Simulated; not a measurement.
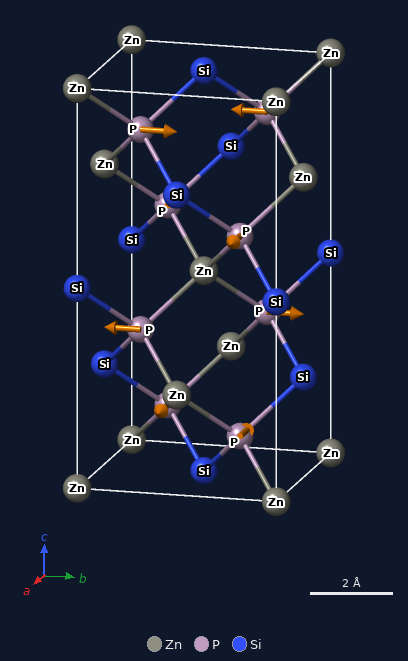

A relaxation of crystalline ZnSiP₂ (a generated structure, set up in I-42d). The starting structure is drawn; orange arrows show the displacements (the part carried along by the change of the cell is left out), magnified 10 times.

Style: ball-and-stick. Shown: the conventional cell (2 times the calculation's cell), slightly off an axis. Lengths and directions refer to the drawn axes.

Method: DFT, PBE, plane waves, PAW. (plane-wave cutoff 420 eV; k-point mesh 6 × 6 × 6; occupations fermi dirac; smearing width 0.02 eV; no spin polarisation; cell and atoms relaxed; force threshold 0.005 eV/Å)

Question: What happened in the run?

Answer: After 6 accepted moves (8 points after the start) the energy has fallen by 1.473 eV per cell of the calculation. The largest force component goes from 1.1 to 0.00014 eV/Å. Pressure: 20.20 GPa at the start and 0.00 GPa at the end. The SCF was repeated twice at an unchanged geometry on a basis and grid sized afresh for the cell, which shifted the energy by 16.6 meV per cell of the calculation at most. The largest moves relative to the cell, 0.094 Å, are those of P atoms. Zn and Si stay in place. Cell: a = b 5.075 → 5.418 Å (+6.8 %), c 10.151 → 10.539 Å (+3.8 %). Volume +18.4 %. Near-neighbour distances that change, for instance: P–Zn 2.198 → 2.381 Å, P–Si 2.198 → 2.272 Å. Bond angles that change, for instance: Zn–P–Zn 109.5° → 105.1°, P–Zn–P 109.5° → 112.8°, Si–P–Si 109.5° → 112.6°. The space group stays I-42d (No. 122).

Time and hardware: the PBE relaxation behind this (8 atoms in its input) needed 39 s of wall time on 4 threads of Arm Neoverse V1, with a peak memory of 0.55 GiB. The command was `dft run input.yaml --threads 4 --pin off --max-ram 7372MiB --backend cpu --events-out ev --progress --plain --runs-dir out`. The host was shared, and the program was a development build.
